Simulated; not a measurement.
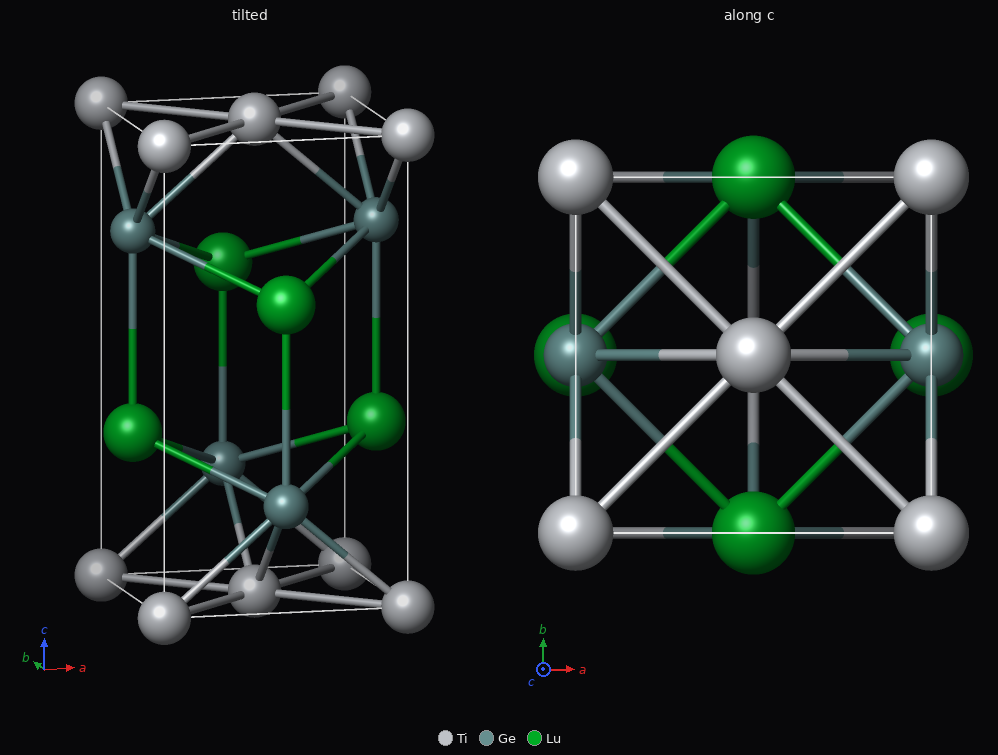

Ball-and-stick representation of a periodic structure, projected slightly off an axis and along the c axis. The lines enclose the conventional unit cell; boundary atoms appear with their images. Cell: a = 3.92 Å, b = 3.92 Å, c = 7.48 Å, α = 90.00°, β = 90.00°, γ = 90.00°.

What is drawn is a generated cell, made by putting these elements into a known structure type (the compound may or may not exist in this form); it hasn't been relaxed. It went into a calculation with the program.

**What can be read from this drawing?**

Chemical formula LuTiGe. The atoms follow space group P4/nmm (No. 129); the Bravais lattice is primitive tetragonal. It belongs to the family called PbFCl type. Content of the cell: 2 Lu, 2 Ti, 2 Ge (Z = 2). Each Ti atom is coordinated by four Ti and four Ge (about 2.8 Å to Ti, 2.6 Å to Ge). Ge is linked to five Lu and four Ti (about 2.9 to 3.2 Å to Lu, 2.6 Å to Ti). The neighbours of Lu are five Ge at about 2.9 to 3.2 Å. The bonds build a three-dimensional framework.

Theory: DFT, PAW plane waves, r2SCAN, spin-orbit. Numerical settings: plane waves up to 500 eV, a 6×6×3 k-point grid, Fermi-Dirac smearing of 0.047 eV, spinor wavefunctions.

**Which atoms carry magnetic moments in this run, and how do they order?**

The state reached is ferromagnetic. Sizes: Ti 0.6 μB; net moment 0.9 μB in the run's cell of 6 atoms.

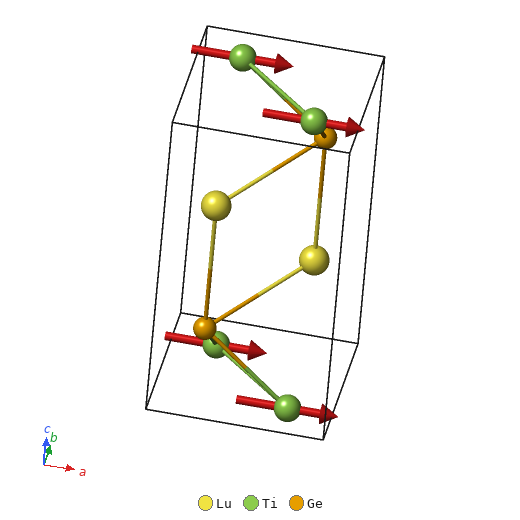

Site moments above 0.25 μB as arrows, small induced ones on non-metal atoms left out (red along the largest or up, blue against, purple across). The run's cell of 6 atoms is drawn, so axes and origin can differ from the first picture.

**Metal, semiconductor or insulator?**

No gap: in this calculation bands cross the Fermi level.

**List the Bader charges.**

Lu +1.41 e; Ti +0.90 e; Ge -2.31 e.

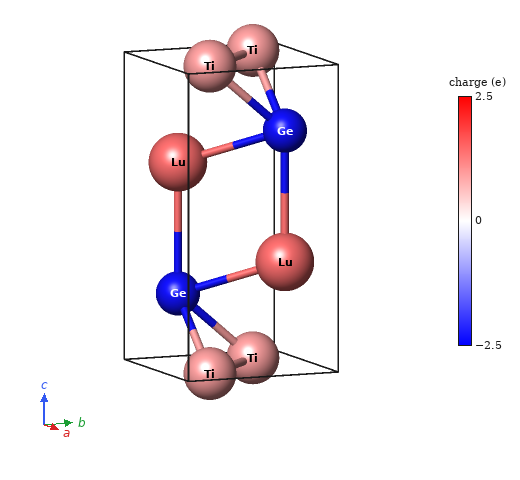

The atoms coloured by those charges. The run's cell of 6 atoms is drawn, so axes and origin can differ from the first picture.

**Are forces and stress small enough to call this relaxed?**

No. The largest force is 1.96 eV/Å, on Ge. The pressure is 6.5 GPa, so the cell would expand.

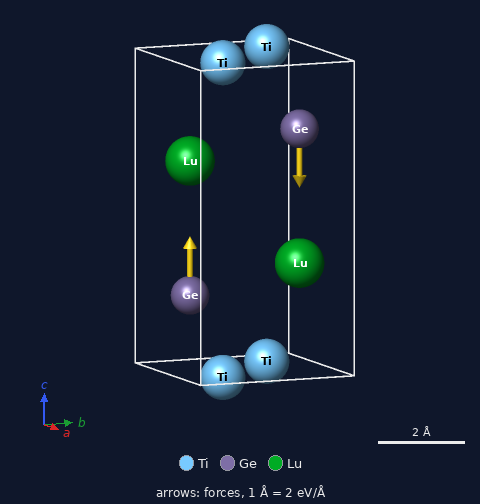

The forces as arrows. The run's cell of 6 atoms is drawn, so axes and origin can differ from the first picture.

The run behind this (6 atoms in its input) took 4.5 min on 2 threads (processor not recorded). The program was a development build.
